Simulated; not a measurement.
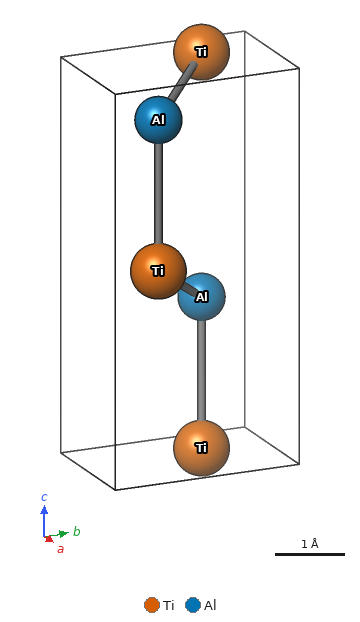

Fig. 1: The input geometry (ball-and-stick view of the cell of the calculation, seen slightly off an axis). Near neighbours in the crystal (not all of them lie inside the picture): Ti has 4 Al at 2.22 to 2.23 Å; Al has 4 Ti at 2.22 to 2.23 Å.

## Run report: TiAl, single-point calculation

- system: TiAl (P6₃mc, 4 atoms in the cell)
- method: DFT PBE, scalar-relativistic, plane waves, PAW, no spin polarisation

The structure was made by swapping elements on the sites of another compound; it need not be a known phase. It belongs to a series of runs on one base structure; here: wurtzite type (P6_3mc, No. 186). Figures and captions count atoms from 1; the log counts them from 0 in places.

### What the program printed
```
Engine: dft, x86_64-unknown-linux-gnu
Pseudopotentials: kind: paw
Pseudopotential: Ti, paw, valence charge 12, recommended cutoff 420 eV (normal), Ti.paw
Pseudopotential: Al, paw, valence charge 3, recommended cutoff 420 eV (normal), Al.paw
Functional definition: PBE
  parameter kappa = 0.804
  parameter beta = 0.06672455060314922
  exchange = pbe_x(kappa = kappa, mu = beta*pi^2/3)
  correlation = pbe_c(beta = beta)
Crystal: 4 atoms, lattice volume = 67.453 Å³
Basis set: ecut = 420 eV, 1315 PW (Γ), exchange–correlation on 50×50×80 points (8 copies of the dense FFT grid, shifted against one another)
Bands: 19, of which v1, the nominal top of the filled ones, is band 15 counted from 1 (14 counted from 0)
Symmetry: 12 space group operations
Space group: P63mc (ITA 186), of the structure as read, at distance tolerance 4.1e-5 Å
k-points: 21 of 144 (time reversal used)
Non-local potential: Ti, projectors of the file, l = 0: 3, l = 1: 2, l = 2: 3, l = 3: 1
Non-local potential: Al, projectors of the file, l = 0: 2, l = 1: 2, l = 2: 1
PAW form: soft (Blöchl's): semilocal exchange-correlation on the pseudo side does not see the compensation charge
PAW one-centre angular grid: Ti, 590 points (default); XC on 64 Gauss nodes
PAW one-centre angular grid: Al, 110 points (default); XC on 64 Gauss nodes
Initial density: superposition of atomic densities (neutral atoms: chi_scale 0, normalization atom), corrected by the library's trained network
Initial wavefunctions: pseudopotential atomic-orbital guess
Functional: x = pbe(κ = 0.804, μ = 0.2195149727645171), c = pbe(β = 0.06672455060314922)
SCF iter   1: F=—  HF=-6065.224616 eV  |F-HF|=—  |Δ(HF+E_count)|=         —  Δρ=1.48e-2  dr2=1.77e-1  ethr=1.77e-3  ⟨swp⟩=5.5  Hψ=1971  notcnv=0
preconditioner: auto → Resta (q_TF=auto, 2.384 Å⁻¹)  ε∞=27.9  [insulator: Δε(μ)=0.117 eV  Ē_g=3.263 eV  σ=0.100 eV  W_gap=0.59  n_scr=22 (ndim 8)  ℏωp=16.9 eV  f_vac=0.000  D(μ)=3.24/eV (n_scr^D=34)  ε∞_Penn≈27.9]
SCF iter   2: F=—  HF=-6065.189824 eV  |F-HF|=—  |Δ(HF+E_count)|=   3.48e-2  Δρ=4.70e-3  dr2=1.20e-2  ethr=5.91e-4  ⟨swp⟩=2.2  Hψ=730  notcnv=0  defer=1
SCF iter   3: F=—  HF=-6065.188039 eV  |F-HF|=—  |Δ(HF+E_count)|=   1.78e-3  Δρ=2.23e-3  dr2=2.97e-3  ethr=4.02e-5  ⟨swp⟩=2.3  Hψ=543  notcnv=0  defer=1
SCF iter   4: F=—  HF=-6065.187688 eV  |F-HF|=—  |Δ(HF+E_count)|=   3.51e-4  Δρ=4.01e-4  dr2=1.42e-4  ethr=9.89e-6  ⟨swp⟩=2.0  Hψ=544  notcnv=0  defer=1
SCF iter   5: F=—  HF=-6065.187668 eV  |F-HF|=—  |Δ(HF+E_count)|=   1.98e-5  Δρ=7.52e-5  dr2=3.31e-6  ethr=4.72e-7  ⟨swp⟩=2.0  Hψ=542  notcnv=0  defer=1
SCF iter   6: F=—  HF=-6065.187760 eV  |F-HF|=—  |Δ(HF+E_count)|=   9.14e-5  Δρ=1.73e-5  dr2=1.41e-7  ethr=1.10e-8  ⟨swp⟩=2.0  Hψ=548  notcnv=0  defer=1
SCF iter   7: F=-6065.187760 eV  HF=-6065.187760 eV  |F-HF|=3.77e-9  |Δ(HF+E_count)|=   2.79e-8  Δρ=4.79e-6  dr2=1.76e-8  ethr=3.33e-10  ⟨swp⟩=4.8  Hψ=1446  notcnv=0
SCF 1 converged in 7 iterations: F = -6065.187760 eV  dr2 = 1.76e-8
  greatest PAW one-centre occupation: 0.999 electrons in one spin orbital (limit 2), on the Ti atom at site 1 (counted from 0), in its partial waves of l = 0
SCF converged after 7 iterations
Free energy (F): -6065.187760 eV
Harris-Foulkes:  -6065.187760 eV  (|F-HF|=3.77e-9)
Internal energy: -6065.172271 eV  (E = F + TS)
E sigma→0 (E₀):  -6065.180016 eV
Entropy (-TS):   -0.015488 eV (-3.872 meV/atom)
Fermi energy:    9.736165 eV
--- Per-component energies (eV) ---
  E_band       = -354.096142
  E_kinetic    = 608.686677
  E_local      = -2213.259921  (includes V_loc(G=0)·N_el)
  E_nonlocal   = 53.107538
  E_hartree    = 931.677185
  E_xc         = -277.167582
  E_vxc        = -305.131299  (∫ρ·V_xc dr)
  E_paw        = -3038.527971  (= ΣΔE_a)
  E_vpaw       = -360.858829  (= ΣTr[D̂ρ^β])
  E_aug_tail   = 0.000265  (compensation charges beyond the density's cutoff)
  E_ewald      = -2129.688463
  E_smearing   = -0.015488  (= −TS)
  E_closure    = -0.000000  (closes the sum)
  Σ components = -6065.187760   (vs F -6065.187760, Δ=0.00e0)
--- Forces (eV/Å), atoms counted from 1 ---
  atom   1  Ti     0.00000000    -0.00000000    -0.58267429
  atom   2  Ti    -0.00000000     0.00000000    -0.58267429
  atom   3  Al    -0.00000000     0.00000000     0.58267243
  atom   4  Al     0.00000000    -0.00000000     0.58267243
  max |Σ_I F_I| component: 3.71e-6 eV/Å
--- Stress (GPa, compression-positive) ---
       43.482458      -0.000000       0.000000
       -0.000000      43.482458       0.000000
        0.000000       0.000000      33.880011
  P = ⅓ Tr σ = 40.2816 GPa (402.816 kbar)
--- Band table (eV; the first three rows and the last of 21) ---
  k-point 0: bands = ["-46.3412", "-46.3318", "-22.8129", "-22.7453", "-22.7453", "-22.7306", "-22.7306", "-22.7155", "1.9839", "5.0457", "6.9857", "9.1693", "9.1693", "9.2744", "9.4164", "9.4164", "10.3476", "10.3476", "11.5152"]
  k-point 1: bands = ["-46.3398", "-46.3332", "-22.7989", "-22.7431", "-22.7431", "-22.7328", "-22.7328", "-22.7300", "2.2763", "4.2624", "7.5722", "9.0240", "9.1291", "9.1291", "9.3147", "9.3147", "10.6137", "10.6137", "11.4505"]
  k-point 2: bands = ["-46.3365", "-46.3365", "-22.7647", "-22.7647", "-22.7380", "-22.7380", "-22.7380", "-22.7380", "3.1017", "3.1017", "8.3894", "8.3894", "9.1601", "9.1601", "9.1601", "9.1601", "11.1204", "11.1204", "11.1204"]
  k-point 20: bands = ["-46.3304", "-46.3304", "-22.8057", "-22.8057", "-22.7793", "-22.7793", "-22.7365", "-22.7365", "6.0117", "6.0117", "7.5418", "7.5418", "7.7767", "7.7767", "10.3840", "10.3840", "10.6003", "10.6003", "12.2512"]
```

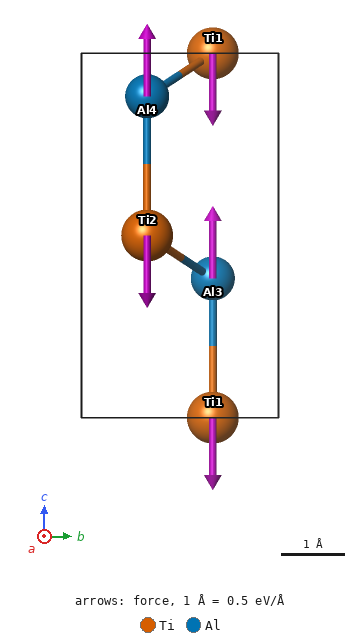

Fig. 2: Forces on the atoms as pink arrows (ball-and-stick view of the cell of the calculation, along the a axis; atoms are numbered from 1 in the order of the input). The largest act on Ti1, Ti2 (0.58 eV/Å); Al3, Al4 (0.58 eV/Å). The geometry is not a stationary point of this energy.

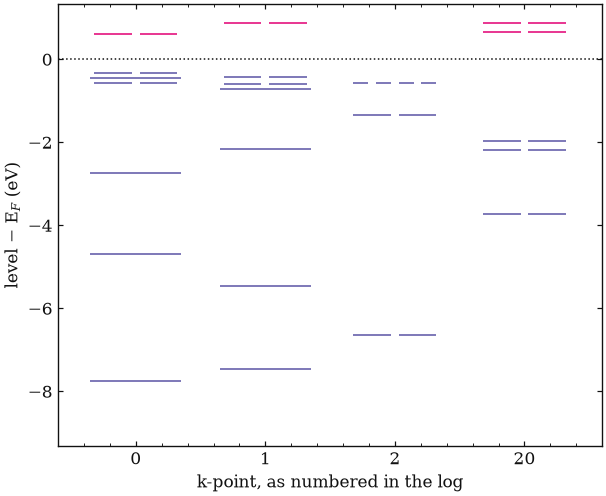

Fig. 3: Kohn–Sham levels near the Fermi level (dotted) at the few k-points that the log prints; levels within 0.02 eV of each other stand side by side. The system is metallic on the full mesh.

The run was set up as follows.

### Input file
```yaml
crystal:
  lattice:
    - [3.6502070869, 0.0, 0.0]
    - [-1.8251035434, 3.1611720663, 0.0]
    - [0.0, 0.0, 5.8456807714]
  atoms:
    - { symbol: Ti, position: [0.3333333333, 0.6666666667, 0.0] }
    - { symbol: Ti, position: [0.6666666667, 0.3333333333, 0.5] }
    - { symbol: Al, position: [0.3333333333, 0.6666666667, 0.3821] }
    - { symbol: Al, position: [0.6666666667, 0.3333333333, 0.8821] }
basis:
  ecutwfc: 420
kpoints:
  mp_grid: { grid: [6, 6, 4] }
hamiltonian:
  xc: pbe
scf:
  occupations: { method: gaussian, width: 0.1 }
  lower_state_search: "off"
output:
  forces: true
  stress: true
  eigenvalues: true
```

Command:
```bash
dft run input.yaml --threads 1 --pin off --max-ram 2560MiB --backend cpu --events-out ev --progress --plain --runs-dir out
```

### Key numbers

```csv
quantity,value
outcome,converged
space group (tolerance 0.01 Å),P6₃mc (186)
electrons treated,30
free energy,−6065.1878 eV
Fermi energy,9.736 eV
gap on the k-point mesh,none (metallic)
pressure,40.28 GPa
largest force (length of the vector),0.583 eV/Å
hardware,"1 thread of Intel Xeon (Granite Rapids), 192 GiB of memory available, shared host"
wall time,1.3 s
peak memory,0.37 GiB
```

The cell is under a pressure of 40 GPa at this level, so it is not at its volume of zero pressure.
